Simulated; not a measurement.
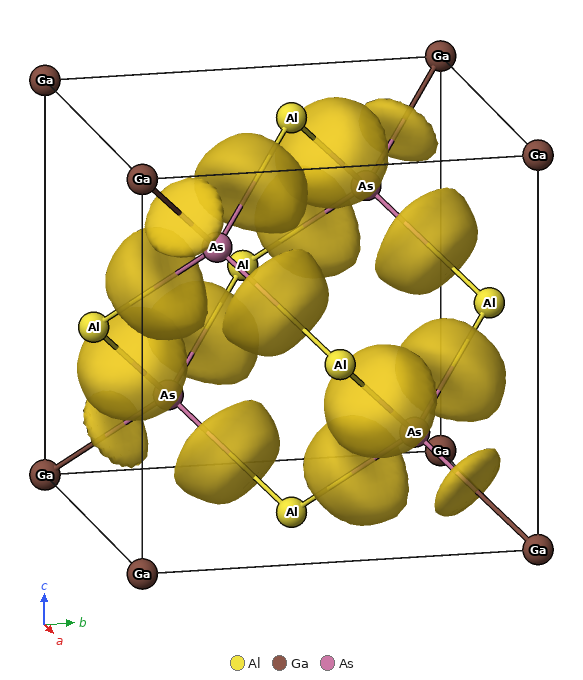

Figure 1: Al3GaAs4. Isosurface of the ELF at 0.7 (yellow), seen slightly off an axis. Core shells and regions of very low density are left out. Sticks mark near contacts.

Space group P-43m.

All numbers below come from an electronic-structure code, DFT PBEsol, scalar-relativistic, plane waves, PAW.

In a PAW calculation such maps are meaningful between the atoms, not at the nuclei.

```cif
data_structure
_symmetry_space_group_name_H-M 'P 1'
_symmetry_Int_Tables_number 1
_cell_length_a 5.6709
_cell_length_b 5.6709
_cell_length_c 5.6709
_cell_angle_alpha 90.000
_cell_angle_beta 90.000
_cell_angle_gamma 90.000
_cell_volume 182.37
loop_
_atom_site_label
_atom_site_type_symbol
_atom_site_fract_x
_atom_site_fract_y
_atom_site_fract_z
_atom_site_occupancy
Al1 Al 0.50000 0.50000 0.00000 1
Al2 Al 0.50000 0.00000 0.50000 1
Al3 Al 0.00000 0.50000 0.50000 1
Ga1 Ga 0.00000 0.00000 0.00000 1
As1 As 0.74984 0.74984 0.25016 1
As2 As 0.74984 0.25016 0.74984 1
As3 As 0.25016 0.74984 0.74984 1
As4 As 0.25016 0.25016 0.25016 1
```

Identify the bonds, lone pairs and shells in this picture.

The ELF exceeds this value in twelve regions between bonded Al–As atoms (shared pairs) and four regions between bonded As–Ga atoms (shared pairs), counted in one cell of 8 atoms. Regions shared between cells count once.

Values along some short contacts:
Al–As (2.46 Å): the ELF peaks at about 0.90 between the atoms; localised, covalent bonding. Ga–As (2.46 Å): the ELF peaks at about 0.75 between the atoms, as expected for localised, covalent bonding.

Does the calculation make it a metal, or give it a gap?

It is gapped, with a Kohn–Sham gap of 1.1 eV on the k-point mesh, an upper bound to the gap of this method.

The PBEsol cell relaxation behind this (8 atoms in its input) took 12 s on 4 threads of Intel Xeon Platinum 8488C (Sapphire Rapids), with a peak memory of 0.65 GiB. Launch command: `dft run input.yaml --threads 4 --pin off --max-ram 12288MiB --backend cpu --events-out ev --progress --plain --runs-dir out`. The host was shared with other jobs. The program was a development build.
